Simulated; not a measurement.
```
Zr Ti O
1.0
     3.91687    0.00000    0.00000
     0.00000    3.91687    0.00000
     0.00000    0.00000   10.25199
Zr Ti O
2 2 8
Direct
  0.00000 0.50000 0.25000
  0.50000 0.00000 0.75000
  0.00000 0.00000 0.00000
  0.50000 0.50000 0.50000
  0.00000 0.00000 0.19354
  0.50000 0.50000 0.69354
  0.00000 0.50000 0.46329
  0.50000 0.00000 0.96329
  0.00000 0.50000 0.03671
  0.50000 0.00000 0.53671
  0.00000 0.00000 0.80646
  0.50000 0.50000 0.30646
```

Space group I-4m2; a structure generated by program, which may or may not match a known phase; computed pressure about −6 GPa in this cell; computed without spin polarisation.

Theory: DFT HSE06, scalar-relativistic, plane waves, PAW.

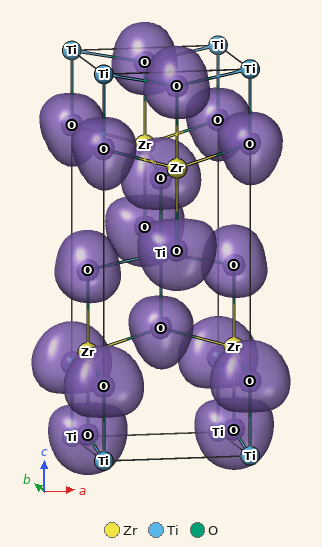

ZrTiO4. Isosurface of the ELF at 0.6 (purple), seen slightly off an axis. Only the valence region is drawn (cores and ρ < 0.01 e/Å³ removed). Sticks mark near contacts.

**Identify the bonds, lone pairs and shells in this picture.**

The ELF exceeds this value in eight regions wrapped around O (the valence shell of each), counted in one cell of 12 atoms. Regions shared between cells count once.

Values along the shortest contacts:
Ti–O (1.98 Å): the ELF peaks at about 0.85 in the valence shell of O, 0.6 Å from its nucleus, and is about 0.20 at the midpoint (no shared electron pair shows on this line). Zr–O (2.04 Å): the ELF peaks at about 0.85 in the valence shell of O, 0.6 Å from its nucleus, and drops to about 0.25 between the two atoms; no localised pair shows between them.

Time and hardware: the HSE06 single point behind this (6 atoms in its input) took 7.6 min of wall time on 4 threads of Arm Neoverse V2, with a peak memory of 3.8 GiB. Command: `dft run input.yaml --threads 4 --pin off --max-ram 8192MiB --backend cpu --events-out ev --progress --plain --runs-dir out`. The host was shared, and the program was a development build.
